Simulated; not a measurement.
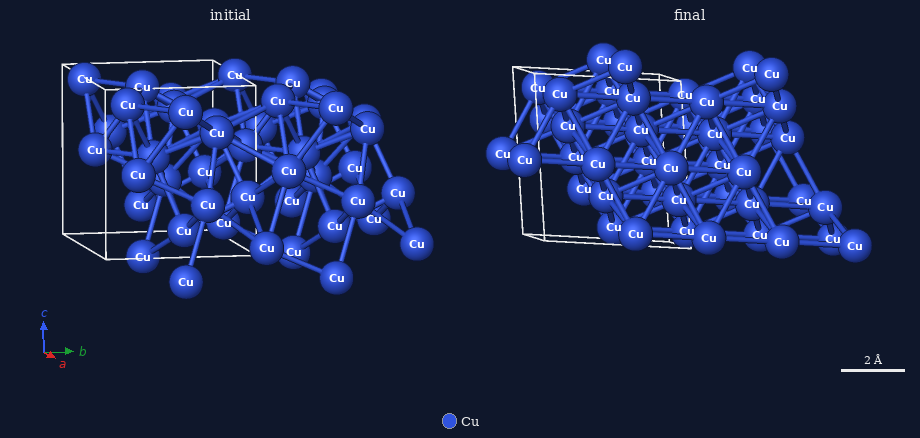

The structure of an amorphous cell of composition Cu (coarse preliminary run) before (left) and after (right) a relaxation, at one scale.

Style: ball-and-stick. Shown: the cell of the calculation, repeated 2 × 2 × 1 with one cell outlined, slightly off an axis.

Case: atoms packed at random at 1.16 times the crystal's volume.

The calculation used DFT PBE, scalar-relativistic, plane waves, PAW. (plane-wave cutoff 420 eV; k-point mesh 3 × 3 × 3; occupations gaussian; smearing width 0.1 eV; no spin polarisation; cell and atoms relaxed; force threshold 0.04 eV/Å; at most 70 steps)

Question: What changed between the two?

Answer: The run was cut off at its time limit before the program reported convergence, but its last step already meets the force threshold: the largest component is under 0.0001 eV/Å against 0.04 eV/Å. The pressure is within 0.01 GPa of its target. The largest moves relative to the cell, 1.14 Å, are those of Cu atoms. Cell: a 4.959 → 4.405 Å (−11.2 %), b 5.076 → 5.177 Å (+2.0 %), c 5.515 → 5.612 Å (+1.7 %), α 91.5° → 102.6°, β 90.8° → 77.1°, γ 91.8° → 105.4°. Volume −14.5 %. Near-neighbour distances that change, for instance: Cu–Cu 5.039 → 2.561 Å, Cu–Cu 2.440 → 4.462 Å, Cu–Cu 4.488 → 2.592 Å, Cu–Cu 2.620 → 4.421 Å. New near contacts form, among them: Cu–Cu (3.14 → 2.59 Å), Cu–Cu (3.15 → 2.59 Å), Cu–Cu (3.29 → 2.59 Å), Cu–Cu (3.41 → 2.56 Å). Near contacts open, among them: Cu–Cu (2.44 → 4.46 Å), Cu–Cu (2.62 → 4.42 Å). The energy falls by 2.409 eV per cell of the calculation in 19 accepted moves (22 points after the start). The largest force component goes from 0.17 to under 0.0001 eV/Å. Pressure: −8.16 GPa at the start and −0.01 GPa at the end. The line search rejected the trial steps at points 5, 15, 18 of the run, counted from 0. The program noted that the start was displaced slightly to test its symmetry. Cost: 11 min on 2 threads of Intel(R) Xeon(R) Processor @ 2.50GHz (Skylake/Cascade Lake) (shared host), peak memory 0.67 GiB.

Limits of the set-up: the k-point mesh may be coarse for a cell with partly filled bands; the periodic images lie only 5.0 Å apart, so the values are limited by the cell's size.
